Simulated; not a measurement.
# Run report: LuPd3, single-point calculation

LuPd3 (Pm-3m, 32 atoms in the cell), set up with DFT, PBE, plane waves, PAW.

The structure was built on a prototype by a generator; it need not be a known phase.

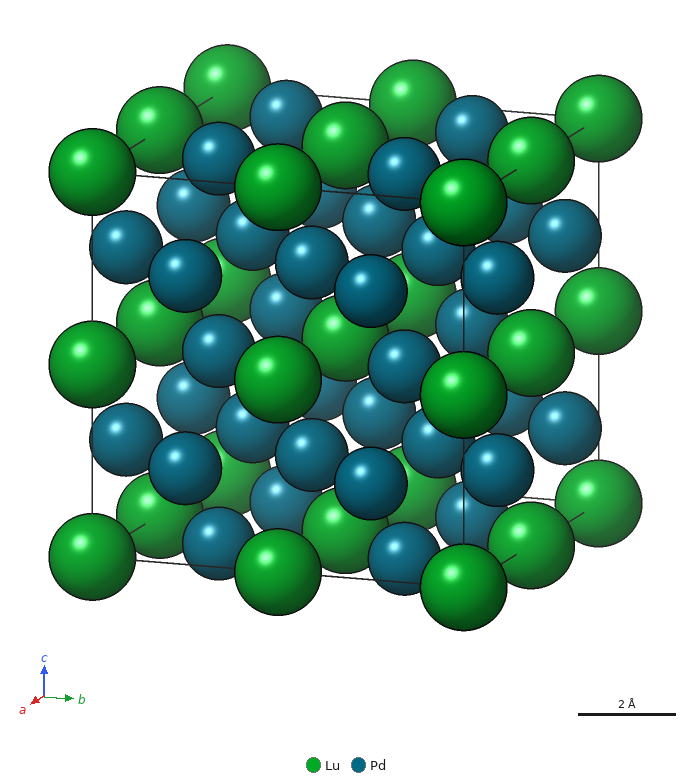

*The input geometry (spheres-only view of the cell of the calculation, seen slightly off an axis). An atom can appear more than once, as a periodic image.*

### The input
```yaml
crystal:
  lattice:
    - [0.0, 8.1769099603, 0.0]
    - [0.0, 0.0, -8.1769099603]
    - [-8.1769099603, 0.0, 0.0]
  atoms:
    - { symbol: Lu, position: [0.0, 0.5, 0.0] }
    - { symbol: Lu, position: [0.0, 1.0, 0.0] }
    - { symbol: Lu, position: [0.5, 0.5, 0.0] }
    - { symbol: Lu, position: [0.5, 1.0, 0.0] }
    - { symbol: Lu, position: [0.0, 0.5, 0.5] }
    - { symbol: Lu, position: [0.0, 1.0, 0.5] }
    - { symbol: Lu, position: [0.5, 0.5, 0.5] }
    - { symbol: Lu, position: [0.5, 1.0, 0.5] }
    - { symbol: Pd, position: [0.25, 0.25, 0.0] }
    - { symbol: Pd, position: [0.25, 0.75, 0.0] }
    - { symbol: Pd, position: [0.75, 0.25, 0.0] }
    - { symbol: Pd, position: [0.75, 0.75, 0.0] }
    - { symbol: Pd, position: [0.25, 0.25, 0.5] }
    - { symbol: Pd, position: [0.25, 0.75, 0.5] }
    - { symbol: Pd, position: [0.75, 0.25, 0.5] }
    - { symbol: Pd, position: [0.75, 0.75, 0.5] }
    - { symbol: Pd, position: [0.25, 0.0, 0.25] }
    - { symbol: Pd, position: [0.25, 0.5, 0.25] }
    - { symbol: Pd, position: [0.75, 0.0, 0.25] }
    - { symbol: Pd, position: [0.75, 0.5, 0.25] }
    - { symbol: Pd, position: [0.25, 0.0, 0.75] }
    - { symbol: Pd, position: [0.25, 0.5, 0.75] }
    - { symbol: Pd, position: [0.75, 0.0, 0.75] }
    - { symbol: Pd, position: [0.75, 0.5, 0.75] }
    - { symbol: Pd, position: [0.5, 0.25, 0.25] }
    - { symbol: Pd, position: [0.5, 0.75, 0.25] }
    - { symbol: Pd, position: [0.0, 0.25, 0.25] }
    - { symbol: Pd, position: [0.0, 0.75, 0.25] }
    - { symbol: Pd, position: [0.5, 0.25, 0.75] }
    - { symbol: Pd, position: [0.5, 0.75, 0.75] }
    - { symbol: Pd, position: [0.0, 0.25, 0.75] }
    - { symbol: Pd, position: [0.0, 0.75, 0.75] }
basis:
  ecutwfc: "400 K"
  xc_grid: 2
kpoints:
  mp_grid: { grid: [3, 3, 3], shift: [0.0, 0.0, 0.0] }
hamiltonian:
  xc: pbe
scf:
  occupations: { method: gaussian, width: 0.05 }
  max_iter: 75
output:
  forces: true
  eigenvalues: true
  stress: true
```

Hardware: 8 threads of AMD EPYC (Zen 5), 32 GiB of memory available, shared host.

Launch command:
```bash
dft run input.yaml --threads 8 --pin off --max-ram 14336MiB --backend cpu --events-out ev --progress --plain --runs-dir out
```

### The program's output
```
Error: inconsistent input (basis.ecutwfc, kpoints): the smallest per-k basis holds n_pw = 0 plane waves (k-point 1, counted from 0 among those solved) but the deck needs at least 317 band(s) per channel, and no run solves more bands than the smallest per-k basis has plane waves; raise basis.ecutwfc until the smallest per-k basis, which caps the automatic band count, holds at least 317 plane waves
```

### What the run reported

- outcome: refused by the program
- space group (tolerance 0.01 Å): Pm-3m (221)

### Diagnosis

The input was spoiled on purpose: a cutoff in the wrong unit (`basis.ecutwfc`). The program refused the input: “inconsistent input (basis.ecutwfc, kpoints): the smallest per-k basis holds n_pw = 0 plane waves (k-point 1, counted from 0 among those solved) but the deck needs at least 317 band(s) per channel, and no run solves more bands than the smallest per-k basis has plane waves …”

Time and hardware: the run behind this (32 atoms in its input) lasted 0.04 s of wall time on 8 threads of AMD EPYC 9R45 (Zen 5). The machine was shared, and the program was a development build.
